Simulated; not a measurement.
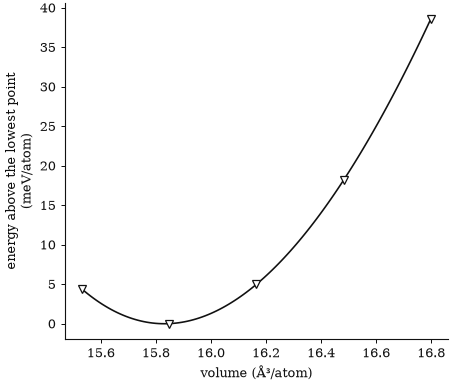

The picture above shows the energy above the lowest point against volume.

Method: equation of state of a cubic crystal from periodic Kohn-Sham density functional theory without spin, third-order Birch-Murnaghan fit to the free energies; pressure corrected for the finite basis (development build). Level: PBE.

For which of these solids was it computed?
A. Pt, Im-3m (No. 229)
B. In, Im-3m (No. 229)
C. Re, Fm-3m (No. 225)

A, Pt: energy above the lowest point from 0.0 meV/atom to 38.6 meV/atom, V0 15.83 Å³/atom, B0 238 GPa. The others give: Re, energy above the lowest point from 0.0 meV/atom to 66.2 meV/atom, V0 15 Å³/atom, B0 362 GPa; In, energy above the lowest point from 0.0 meV/atom to 12.2 meV/atom, V0 27.77 Å³/atom, B0 34.2 GPa.

For In, limits of the calculation: cubic model structure, not the ambient form.

For Pt, limits of the calculation: cubic model structure, not the ambient form.

For Re, limits of the calculation: cubic model structure, not the ambient form.
